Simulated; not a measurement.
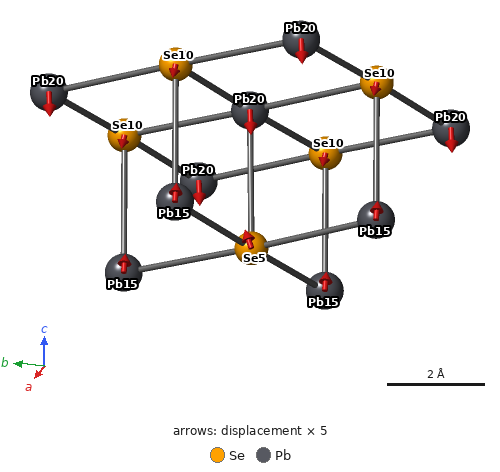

A relaxation of a slab of composition Se10Pb10. The starting structure is drawn; red arrows show the displacements, magnified 5 times.

Style: ball-and-stick. Shown: the atoms within 5.0 Å of the atom that moves most (axes of the cell of the calculation, outlined in the plane, without the vacuum), from a free direction.

Method: DFT, PBEsol, PAW, plane waves.

Input
```yaml
crystal:
  lattice:
    - [3.050000, 3.050000, 0.000000]
    - [-3.050000, 3.050000, 0.000000]
    - [0.000000, 0.000000, 40.450000]
  atoms:
    - { symbol: Se, position: [0.501288, 0.497279, 0.160406] }
    - { symbol: Se, position: [0.502576, 0.501035, 0.311803] }
    - { symbol: Se, position: [0.494585, 0.501612, 0.461284] }
    - { symbol: Se, position: [0.499662, 0.499576, 0.612787] }
    - { symbol: Se, position: [0.500164, 0.493005, 0.763108] }
    - { symbol: Se, position: [0.001671, 0.996588, 0.236555] }
    - { symbol: Se, position: [0.000684, 0.003879, 0.386544] }
    - { symbol: Se, position: [0.993410, 0.003531, 0.536921] }
    - { symbol: Se, position: [0.003865, 0.001019, 0.689066] }
    - { symbol: Se, position: [0.998873, 0.997249, 0.839553] }
    - { symbol: Pb, position: [0.003130, 0.996709, 0.160951] }
    - { symbol: Pb, position: [0.995346, 0.007317, 0.310495] }
    - { symbol: Pb, position: [0.005036, 0.003934, 0.462328] }
    - { symbol: Pb, position: [0.001738, 0.995018, 0.613556] }
    - { symbol: Pb, position: [0.999235, 0.001011, 0.764115] }
    - { symbol: Pb, position: [0.498461, 0.499107, 0.235664] }
    - { symbol: Pb, position: [0.496014, 0.500185, 0.386504] }
    - { symbol: Pb, position: [0.494167, 0.501954, 0.538795] }
    - { symbol: Pb, position: [0.508501, 0.500424, 0.687683] }
    - { symbol: Pb, position: [0.505987, 0.498795, 0.839005] }
kpoints:
  mp_grid: { grid: [6, 6, 1] }
hamiltonian:
  xc: pbesol
scf:
  occupations: { method: fermi_dirac, width: 0.01 }
relax:
  f_tol: 0.03
  max_steps: 80
  escape_saddle: false
  adjacent_minimum: "off"
output:
  forces: true
  eigenvalues: true
  populations: true
```

Command:
```bash
dft run in.yaml --threads 8 --pin off --max-ram 118750MiB --runs-dir r --events-out ev --progress --plain --backend cuda --devices 0, --max-vram 170GiB
```

What happened in the run?

Answer. The energy falls by 0.164 eV per cell of the calculation in 4 geometry steps. The largest force component goes from 0.49 to 0.029 eV/Å. The largest move relative to the structure's centre is that of Pb20, 0.12 Å at 8° to the normal (−c side). By element the largest moves are Pb 0.12 Å, Se 0.09 Å. The cell stays as it was. Near-neighbour distances that change, for instance: Se5–Pb20 3.070 → 2.871 Å, Se10–Pb15 3.052 → 2.904 Å, Se10–Pb20 3.024 → 3.050 Å, Se10–Pb20 (another image) 3.077 → 3.052 Å. Cost: 7.8 s on 1 × NVIDIA GB200 with 8 threads of Arm Neoverse-V2, peak memory 2.1 GiB.
